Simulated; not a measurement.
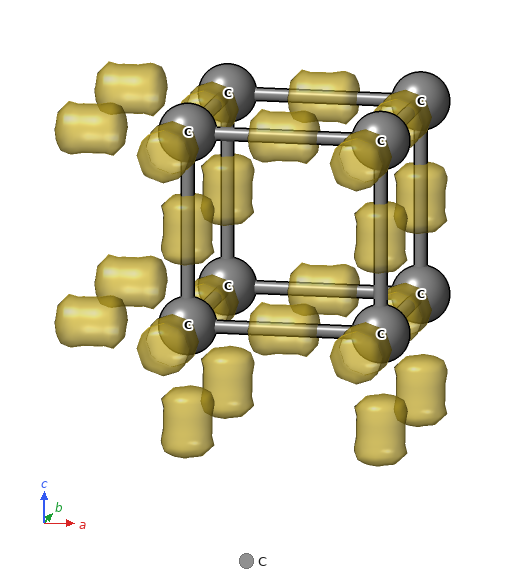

C. Isosurface of the ELF at 0.75 (yellow), seen slightly off an axis. Core shells and regions of very low density are left out. Sticks mark near contacts.

Space group Pm-3m; set up as C, simple cubic; a generated structure, not necessarily the stable one; changed on purpose from its base cell (volume × 0.92); computed pressure about 38 GPa in this cell.

Computed with DFT, PBEsol, plane waves (420 eV) with PAW, scalar-relativistic.

In a PAW calculation such maps are meaningful between the atoms, not at the nuclei.

### Where are the electrons localised?

At this value the surface marks out three regions between bonded C–C atoms, counted in one cell of 1 atoms. Any copies at cell faces, edges or corners count once.

Values along some short contacts:
C–C (1.71 Å): the ELF peaks at about 0.80 between the atoms.

### Does the calculation make it a metal, or give it a gap?

It is metallic or semimetallic at this level of theory: no gap opens.

Run time: the PBEsol equation of state behind this took 1.2 s of wall time on 2 threads of Arm Neoverse N1. The host was shared, so the time is rough. The program was a development build.
